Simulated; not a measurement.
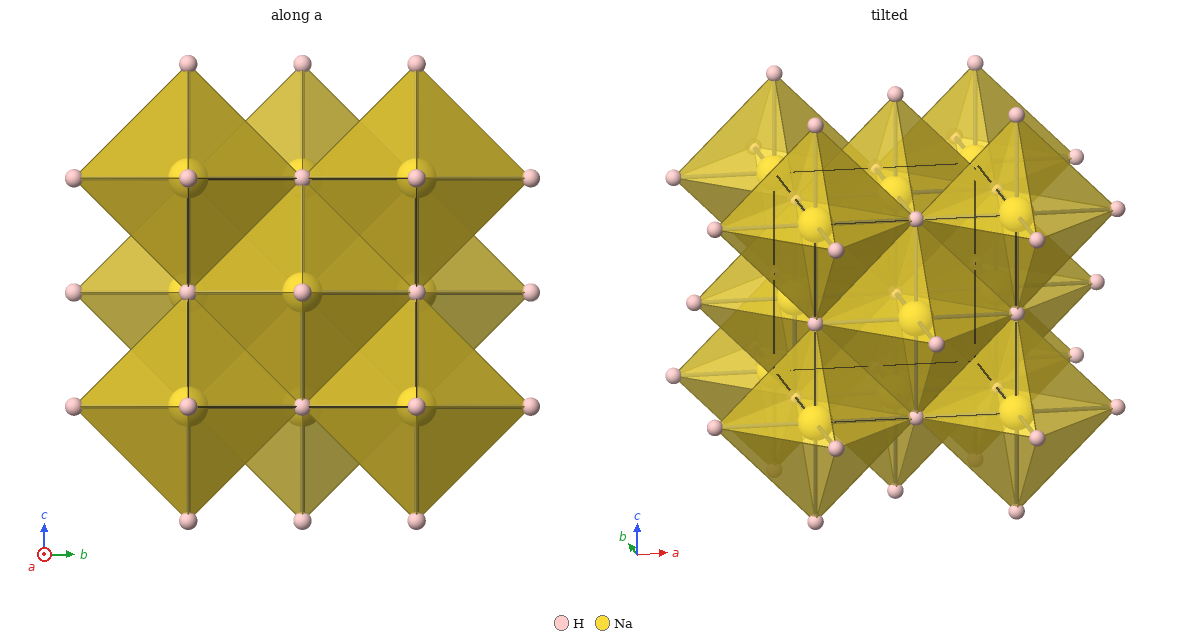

Figure: polyhedral view along the a axis and slightly off an axis. The box is the drawn cell (a repeat of the simulation cell); atoms on or close to its faces, edges and corners are drawn wherever they repeat. Some atoms of the next cells are drawn as well.

NaH, a = 4.80 Å, b = 4.80 Å, c = 4.80 Å, α = 90.00°, β = 90.00°, γ = 90.29°.

The calculation used G0W0 on PBE, plane waves, PAW, with 420 eV cutoff, k-points about 0.38 Å⁻¹ apart, no spin polarisation.

### Classify it as metallic or gapped, with the value.

An insulator with a GW gap of 6.03 eV on the k-mesh; by the Kohn–Sham levels that the GW step starts from, with a gap of 3.83 eV, indirect; the smallest direct gap is 4.67 eV.

The initial geometry was a structure type filled with these elements by a generator (whether the compound takes this form wasn't checked). Earlier steps of the study may have refined or changed the cell and positions. An electronic-structure calculation with the program was run on it.

Timing: the run behind this (2 atoms in its input) took 2.1 min of wall time on 2 threads of Arm Neoverse V1. Command: `dft run input.yaml --threads 2 --pin off --max-ram 2211MiB --backend cpu --events-out ev --progress --plain --runs-dir out`. The host was shared, and the program was a development build.
